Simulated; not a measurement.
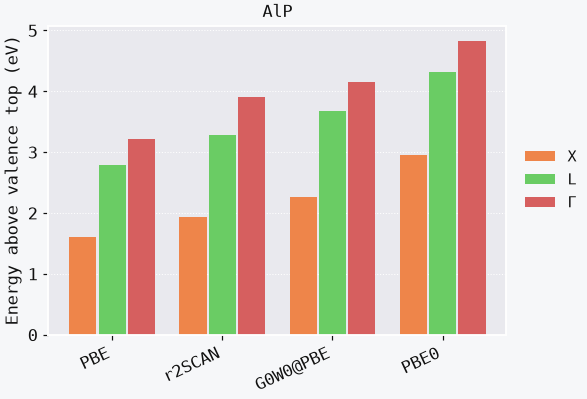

Lowest conduction level at each named k point, counted from the valence-band top at Γ, by several methods on one cell of zincblende AlP, space group F-43m (No. 216), 2 atoms in the primitive cell, relaxed with r2SCAN; cubic a = 5.479 Å. All runs are without spin-orbit coupling and carry no moments.

```csv
method,program,X (eV),L (eV),Γ (eV)
PBE,unnamed code,1.60,2.78,3.22
r2SCAN,unnamed code,1.93,3.28,3.91
G0W0@PBE,unnamed code,2.26,3.67,4.16
PBE0,unnamed code,2.96,4.32,4.83
```

### One method is left out: G0W0@r2SCAN. Predict its row. It was run as: r2SCAN, built-in PAW set, 6×6×6 k mesh, 500 eV cutoff, fixed occupations, G0W0 with empty bands 225, screening cutoff 180 eV and frequency treatment contour deformation.

It starts from r2SCAN, whose row gives 1.93 eV at X. G0W0@r2SCAN gives 2.57 eV at X, 3.99 eV at L and 4.49 eV at Γ, which is +0.64 eV from r2SCAN at X.

### Does G0W0@r2SCAN shift these levels rigidly from r2SCAN?

The shifts are +0.64 eV at X, +0.71 eV at L and +0.58 eV at Γ: a spread of 0.13 eV on a mean of 0.64 eV, so one shift describes them only roughly. Over all 9 corrected points, named or not, the shifts from that run's own start go from +0.58 to +0.80 eV.

### How do the methods rank at X?

From low to high: PBE 1.60, r2SCAN 1.93, G0W0@PBE 2.26, G0W0@r2SCAN 2.57, PBE0 2.96 eV.

Settings. PBE: built-in PAW set, 8×8×8 k mesh, 420 eV cutoff, Fermi-Dirac smearing of 0.02 eV. r2SCAN: built-in PAW set, 8×8×8 k mesh, 500 eV cutoff, fixed occupations. G0W0@PBE: PBE, built-in PAW set, 6×6×6 k mesh, 420 eV cutoff, fixed occupations, G0W0 with empty bands 93, screening cutoff 100 eV and frequency treatment contour deformation. PBE0: built-in PAW set, 6×6×6 k mesh, 420 eV cutoff, fixed occupations.

These are five of the 9 methods that were run on this cell. r2SCAN, G0W0@r2SCAN and PBE0: the PAW data sets were made with another functional. LDA, GGA and most meta-GGA functionals understate gaps. G0W0@PBE and G0W0@r2SCAN: the k mesh is thin for GW. PBE0: the k mesh is thin for exact exchange. The GW runs differ in bands or cutoffs. The GW values are at finite bands, cutoffs and mesh, short of the basis limit.

Time and hardware: 5 timed runs behind this (inputs of 2 atoms) took 2 to 32 s of wall time each (median 17 s), on 2 to 4 threads of AMD EPYC (Zen 3) or AMD EPYC 7R13 (Zen 3), where recorded, plus one NVIDIA H100 GPU for 2 of the runs. Of these: PBE single point, 2 s on 4 threads; r2SCAN single point, 3.8 s on 4 threads; PBE0 single point, 32 s on 2 threads. Launch command of the longest: `dft run input.yaml --threads 2 --pin off --max-ram 2211MiB --backend cpu --events-out ev --progress --plain --runs-dir out`. This isn't a like-for-like benchmark. Some hosts were shared with other jobs. The program was a development build.
